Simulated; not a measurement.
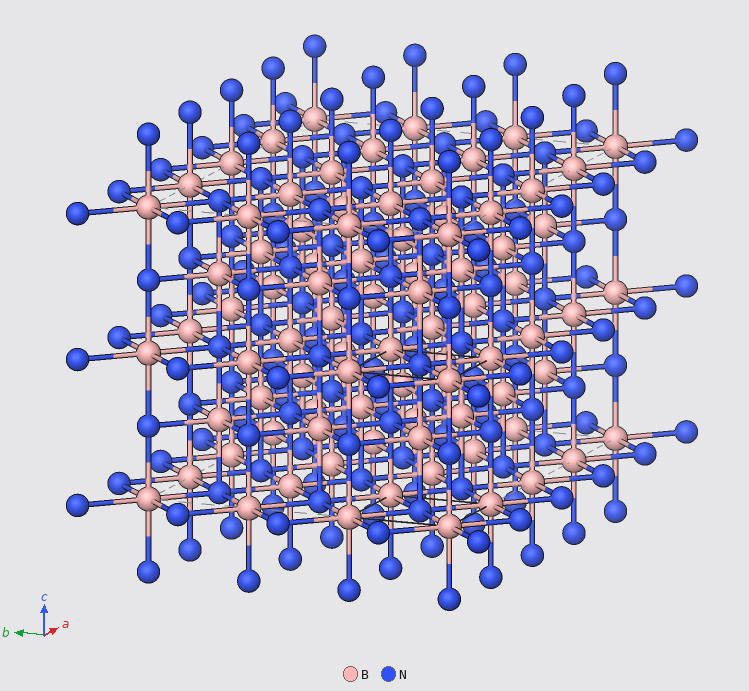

An orthographic ball-and-stick view of the structure, from a general direction. A block of 4×3×2 cells is shown, with one conventional unit cell in solid outline. A few atoms beyond the faces are included.

BN, space group I4/mmm (No. 139), a = 2.53 Å, b = 2.53 Å, c = 3.49 Å, α = 90.00°, β = 90.00°, γ = 90.00°.

Method used: DFT, r2SCAN, plane waves, PAW. It ran with an energy cutoff of 500 eV, k-points about 0.26 Å⁻¹ apart, no spin polarisation.

> What is the band gap, if any?

A semiconductor at this level, with a gap of 0.55 eV, indirect; the smallest direct gap is 6.06 eV.

> What is the pressure at this volume?

The computed pressure is -18.4 GPa (stretched: it would shrink). The stress isn't hydrostatic: its largest component is 19.4 GPa in size.

The structure was taken from a structure type filled with these elements by a generator (whether the compound takes this form wasn't checked). The cell was then strained or its atoms displaced on purpose. It went into a calculation with the program.

At this level of theory the cell isn't at rest (stretched, at -18 GPa), so its distances can differ from those at equilibrium, the more so the softer the solid.

Run time: the r2SCAN single point behind this (2 atoms in its input) took 0.81 s (wall time) on 4 threads (processor not recorded). The program was a development build.
